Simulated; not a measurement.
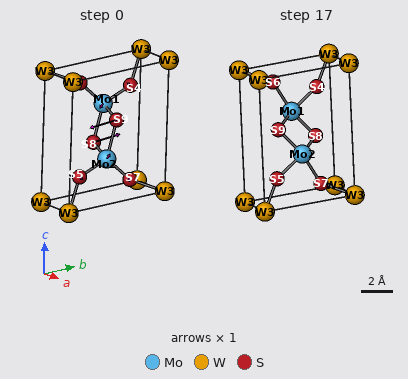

The structure of solid Mo₂WS₆ (built on the V2CuO6-2 type type) before (left) and after (right) a relaxation, at one scale. The purple arrows give the displacements (the part carried along by the change of the cell is left out), at their true length.

Style: ball-and-stick. Shown: the cell of the calculation, slightly off an axis.

Theory: DFT, PBEsol, plane waves, PAW.

Input file:
```yaml
crystal:
  lattice:
    - [4.69685633, 0.0, 0.0]
    - [1.75992956, 6.13752575, 0.0]
    - [0.70442153, 1.88379017, 8.49932071]
  atoms:
    - { symbol: Mo, position: [0.198904, 0.560909, 0.675964] }
    - { symbol: Mo, position: [0.801096, 0.439091, 0.324036] }
    - { symbol: W, position: [0.0, 0.0, 0.0] }
    - { symbol: S, position: [0.066875, 0.879946, 0.749227] }
    - { symbol: S, position: [0.933125, 0.120054, 0.250773] }
    - { symbol: S, position: [0.269533, 0.290574, 0.884041] }
    - { symbol: S, position: [0.730467, 0.709426, 0.115959] }
    - { symbol: S, position: [0.285229, 0.445108, 0.405854] }
    - { symbol: S, position: [0.714771, 0.554892, 0.594146] }
kpoints:
  mp_grid: { grid: [6, 4, 4] }
hamiltonian:
  xc: pbesol
scf:
  occupations: { method: fermi_dirac, width: 0.03 }
relax:
  f_tol: 0.01
  cell: {}
  max_steps: 120
```

Run as
```bash
dft run input.yaml --threads 4 --pin off --max-ram 4608MiB --backend cpu --events-out ev --progress --plain --runs-dir out
```

> Describe what moved and what it gained.

The run was cut off at its time limit before the relaxation converged, so the last structure is only a point on the way. Over 16 accepted moves (17 points after the start) the energy falls by 527 meV per atom. The largest force component goes from 1.6 to 1.2 eV/Å. Pressure: −8.04 GPa at the start and 3.93 GPa at the end. The line search rejected the trial step at point 7 of the run, counted from 0. The largest moves relative to the cell, 1.95 Å, are those of S8 and S9. S9 goes along [1 −2 0]. By element the largest moves are S 1.95 Å, Mo 0.45 Å. W stays in place. The volume changes by −37.7 %, with a 4.697 → 3.047 Å (−35.1 %), b 6.385 → 5.978 Å (−6.4 %), c 8.734 → 8.710 Å (−0.3 %), α 76.7° → 84.0°, β 85.4° → 92.4°, γ 74.0° → 75.7°. Some distances before and after: W3–W3 4.697 → 3.047 Å, Mo1–Mo1 4.697 → 3.047 Å, S4–S9 4.110 → 2.616 Å, Mo1–Mo2 4.046 → 2.724 Å. New near contacts form: Mo1–Mo2 (4.05 → 2.72 Å), W3–S6 (3.53 → 2.36 Å), W3–S7 (3.53 → 2.36 Å). Bond angles that change, for instance: S8–Mo2–S8 145.9° → 79.9°, Mo2–S8–Mo2 145.9° → 79.9°, S7–Mo2–S9 116.4° → 167.3°. The space group stays P-1 (No. 2). Cost: 5.7 min on 4 threads of Intel(R) Xeon(R) Processor @ 2.50GHz (Skylake/Cascade Lake) (shared host), peak memory 0.96 GiB.
